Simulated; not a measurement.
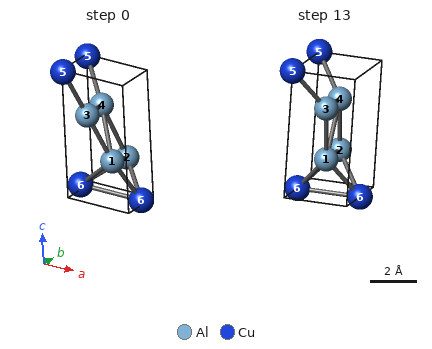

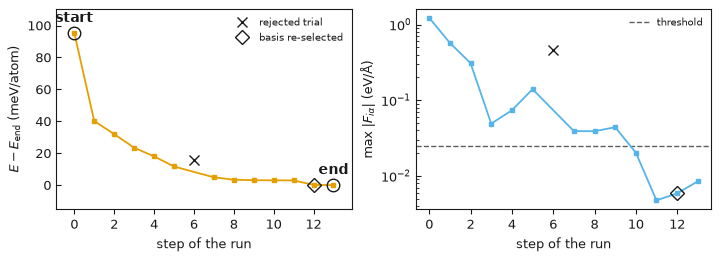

First and last geometry of a relaxation of a crystal of Al2Cu (a generated structure, set up in P1) (coarse preliminary run), with the history of the run. A ball-and-stick model of the cell of the calculation, seen slightly off an axis.

Method: DFT PBE, scalar-relativistic, plane waves, PAW. Settings: plane-wave cutoff 420 eV; k-point mesh 8 × 4 × 8; occupations gaussian; smearing width 0.2 eV; no spin polarisation; cell and atoms relaxed; force threshold 0.025 eV/Å; at most 60 steps.

### Read the history and describe the run.

The run was cut off at its time limit before the relaxation converged, so the last structure is only a point on the way. The atom that moves furthest relative to the cell is Al3 (0.58 Å roughly along [3 0 1]). Largest moves by element: Al 0.58 Å, Cu 0.24 Å. The drawn cell changes as follows: a 2.783 → 2.805 Å (+0.8 %), b 5.653 → 5.607 Å (−0.8 %), c 5.967 → 5.913 Å (−0.9 %), α 103.9° → 100.5°, β 102.0° → 90.0°, γ 91.6° → 90.0°; the volume changes by +3.0 %. Among the contacts that change: Al2–Al3 2.801 → 4.060 Å, Al1–Al4 2.907 → 4.060 Å, Al1–Al3 2.746 → 3.894 Å, Al2–Al4 3.120 → 3.895 Å. The space group (tolerance 0.01 Å) goes from P1 (No. 1) to P2/m (No. 10). The energy falls by 95.3 meV per atom in 11 accepted moves (13 points after the start). Largest force component: 1.2 eV/Å at the start, 0.0085 eV/Å at the end. The pressure goes from 0.85 to 0.05 GPa. The line search rejected the trial step at point 6 of the run, counted from 0. At 1 point the geometry stayed and the basis and grid were re-selected for the new cell (energy shift of 2.8 meV per atom at most each time). Cost: 9.7 min on 1 thread of Arm Neoverse V2 (shared host), peak memory 0.53 GiB.
